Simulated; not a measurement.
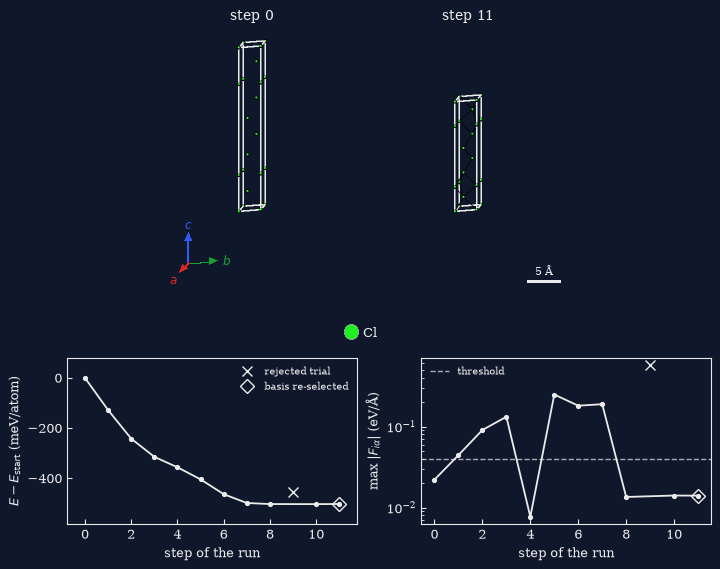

First and last geometry of a relaxation of solid Cl (built on the samarium (9R)_166 type) (coarse preliminary run), with the history of the run. Style: ball-and-stick. Shown: the conventional cell (3 times the calculation's cell), slightly off an axis. Lengths and directions refer to the drawn axes.

Case: samarium (9R) type (R-3m, No. 166).

All numbers below come from an electronic-structure code, DFT r2SCAN, scalar-relativistic, plane waves, PAW.

Input
```yaml
crystal:
  lattice:
    - [1.8092547124, 1.0445736952, 8.7440144987]
    - [-1.8092547124, 1.0445736952, 8.7440144987]
    - [0.0, -2.0891473905, 8.7440144987]
  atoms:
    - { symbol: Cl, position: [0.0, 0.0, 0.0] }
    - { symbol: Cl, position: [0.22222, 0.22222, 0.22222] }
    - { symbol: Cl, position: [0.77778, 0.77778, 0.77778] }
basis:
  ecutwfc: 500
kpoints:
  mp_grid: { grid: [6, 6, 6] }
hamiltonian:
  xc: r2scan
scf:
  occupations: { method: gaussian, width: 0.1 }
  lower_state_search: "off"
output:
  forces: true
  stress: true
  eigenvalues: true
relax:
  adjacent_minimum: "off"
  f_tol: 0.04
  max_steps: 70
  cell: { stress_tol: 0.4 }
```

> Did the run converge, and what did it change?

It converged. The energy falls by 502 meV per atom in 9 accepted moves (11 points after the start). Largest force component: 0.022 eV/Å at the start, 0.014 eV/Å at the end. Pressure: −4.82 GPa at the start and 0.07 GPa at the end. The line search rejected the trial step at point 9 of the run, counted from 0. The SCF was repeated once at an unchanged geometry on a basis and grid sized afresh for the cell, which shifted the energy by 0.5 meV per atom at most. The largest moves relative to the cell, 0.010 Å, are those of Cl2 and Cl3. Cl2 goes along +c. The drawn cell changes as follows: a = b 3.619 → 3.607 Å (−0.3 %), c 26.232 → 17.573 Å (−33.0 %); the volume changes by −33.4 %. Near-neighbour distances that change, for instance: Cl1–Cl2 3.586 → 2.847 Å, Cl2–Cl3 3.586 → 2.869 Å. The space group stays R-3m (No. 166). The run took of the order of 120 core-seconds on a shared host.

| step | E − E(0), meV/atom | largest force component, eV/Å | pressure, GPa | volume, Å³/atom | note |
| --- | --- | --- | --- | --- | --- |
| 0 | 0.00 | 0.0221 | -4.82 | 33.051 |  |
| 1 | -127.98 | 0.0444 | -5.10 | 28.986 |  |
| 2 | -241.96 | 0.0906 | -4.42 | 25.329 |  |
| 3 | -314.39 | 0.1320 | -2.34 | 22.495 |  |
| 4 | -356.06 | 0.0077 | 0.11 | 20.946 |  |
| 5 | -404.14 | 0.2482 | 1.57 | 20.330 |  |
| 6 | -463.26 | 0.1807 | 2.53 | 20.099 |  |
| 7 | -498.33 | 0.1887 | 1.11 | 21.248 |  |
| 8 | -502.55 | 0.0135 | 0.14 | 21.833 |  |
| 9 | -454.68 | 0.5690 | 5.42 | 20.373 | rejected |
| 10 | -502.87 | 0.0141 | 0.07 | 21.999 |  |
| 11 | -502.33 | 0.0140 | 0.07 | 21.999 | same geometry, new basis |

Limits of the set-up: an odd number of electrons was run without spin polarisation, which fails if the electron would localise.
